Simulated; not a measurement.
Consider Al$_{2}$GaN$_{3}$ (amorphous cell).

Input

```
crystal:
  lattice:
    - [5.394474, -1.228398, -1.476168]
    - [-1.239572, 5.816229, 0.285849]
    - [-1.527412, 0.253542, 5.406334]
  atoms:
    - { symbol: Al, position: [0.9669818429, 0.7639714084, 0.2032760834] }
    - { symbol: Al, position: [0.730724185, 0.9315255991, 0.5722258818] }
    - { symbol: Al, position: [0.5784915533, 0.3941912512, 0.6686129494] }
    - { symbol: Al, position: [0.8727833369, 0.2132543105, 0.1275371571] }
    - { symbol: Ga, position: [0.2822753931, 0.8454574387, 0.9367368424] }
    - { symbol: Ga, position: [0.2704734891, 0.4261571203, 0.9444074393] }
    - { symbol: "N", position: [0.276659768, 0.4643704303, 0.3263732869] }
    - { symbol: "N", position: [0.9049125351, 0.9604262978, 0.354545777] }
    - { symbol: "N", position: [0.3241859472, 0.7345467646, 0.3441887588] }
    - { symbol: "N", position: [0.8497736758, 0.7195870917, 0.8364205748] }
    - { symbol: "N", position: [0.828392719, 0.2217989065, 0.7557755495] }
    - { symbol: "N", position: [0.4944121687, 0.2375140805, 0.9671017007] }
basis:
  ecutwfc: 420
kpoints:
  mp_grid: { grid: [5, 4, 5] }
hamiltonian:
  xc: pbe
scf:
  occupations: { method: gaussian, width: 0.02 }
  n_extra_bands: 8
output:
  forces: true
  stress: true
  eigenvalues: true
  populations: true
  dos:
    method: { smearing: { sigma: 0.1, scheme: gaussian } }
    projected: true
    de: 0.02
  write_density: true
  write_potential: true
  elf: true
  volumetric_format: npy
```

Launched as:

```sh
dft run input.yaml --threads 2 --pin off --max-ram 5120MiB --backend cpu --events-out ev --progress --plain --runs-dir out
```

The calculation used an electronic-structure code, DFT PBE, scalar-relativistic, plane waves, PAW.

### Predict the valence pseudo-density and electron localisation function between the atoms.

Al–N (1.78 Å): the density is about 0.81 e/Å³ at the midpoint; the ELF peaks at about 0.85 in the valence shell of N, 0.7 Å from its nucleus, and is about 0.85 at the midpoint.
Ga–Ga (2.46 Å): ρ is about 0.42 e/Å³ halfway; the ELF peaks at about 0.65 between the atoms.
Al–N (1.89 Å): ρ at the midpoint is about 0.67 e/Å³; the ELF peaks at about 0.90 in the valence shell of N, 0.7 Å from its nucleus, and is about 0.85 at the midpoint.

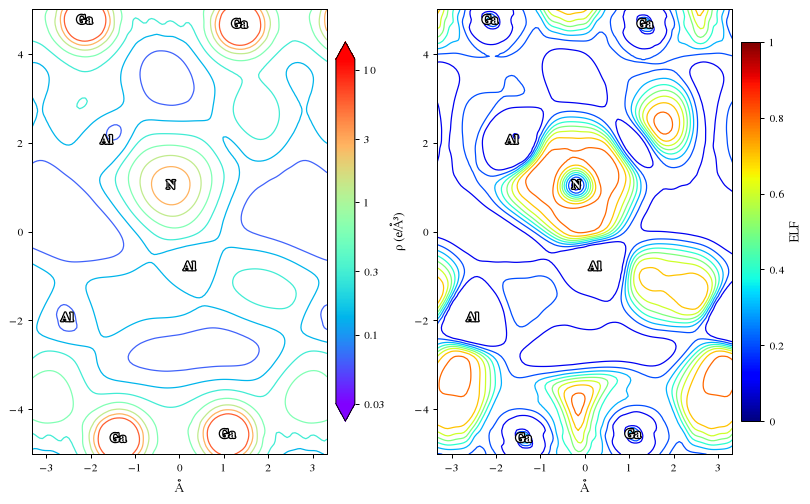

Computed valence pseudo-density and electron localisation function on the (101) plane of the calculation cell, in this order. Atoms just off the plane (Al, 0.6 Å away and N, 0.7 Å away) can leave unmarked features too.

The density is the valence pseudo-density of a PAW calculation; it isn't the true density close to the nuclei.

Cost: the PBE single point behind this (12 atoms in its input) needed 25 s (wall time) on 2 threads of Intel Xeon at 2.7 GHz, with a peak memory of 0.56 GiB. The host was shared, so the time is rough. The program was a development build.
